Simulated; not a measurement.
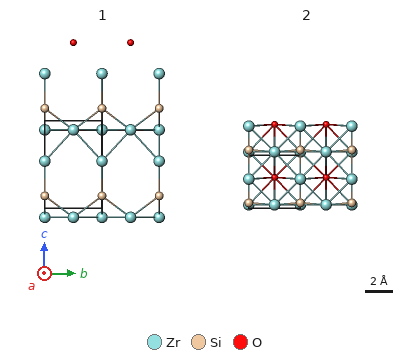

Two geometries of crystalline Zr3SiO (a generated structure, set up in P4mm) (coarse preliminary run), drawn at one scale. One is the start of a relaxation, the other its converged end. A ball-and-stick model of the cell of the calculation, repeated 1 × 2 × 2 with one cell outlined, seen along the a axis.

All numbers below come from DFT PBE, scalar-relativistic, plane waves, PAW. Set-up: plane-wave cutoff 420 eV; k-point mesh 4 × 4 × 4; occupations gaussian; smearing width 0.1 eV; no spin polarisation; cell and atoms relaxed; force threshold 0.04 eV/Å; at most 70 steps.

### Which of the two is the end point?

Structure 1 is the relaxed one. The energy falls by 4586 meV per atom in 20 accepted moves (24 points after the start). Largest force component: 16 eV/Å at the start, 0.0075 eV/Å at the end. Pressure: 148.06 GPa at the start and −0.04 GPa at the end. The line search rejected the trial step at point 18 of the run, counted from 0. At 3 points the geometry stayed and the basis and grid were re-selected for the new cell (energy shift of 184 meV per atom at most each time). The O atom moves most relative to the cell: 2.06 Å along +c. Largest moves by element: O 2.06 Å, Zr 1.13 Å, Si 0.27 Å. The drawn cell changes as follows: a = b 3.930 → 4.363 Å (+11.0 %), c 4.041 → 6.679 Å (+65.3 %); the volume changes by +103.7 %. Some distances before and after: O–Zr 2.872 → 7.002 Å, Zr–Zr 2.775 → 4.813 Å, Si–Zr 2.227 → 4.027 Å, O–Zr 2.782 → 3.886 Å. Near contacts open: Si–Zr (2.23 → 4.03 Å), Zr–Zr (2.77 → 4.81 Å). Bond angles that change, for instance: Zr–O–Zr 90.5° → 178.7°, Zr–Si–Zr 171.6° → 106.2°, Zr–Si–Zr 94.2° → 126.9°. The space group stays P4mm (No. 99). The run took 2.3 min on 1 thread of Arm Neoverse V1, on a shared host, peak memory 0.37 GiB.

Limits of the set-up: the k-point mesh may be coarse for a cell with partly filled bands.
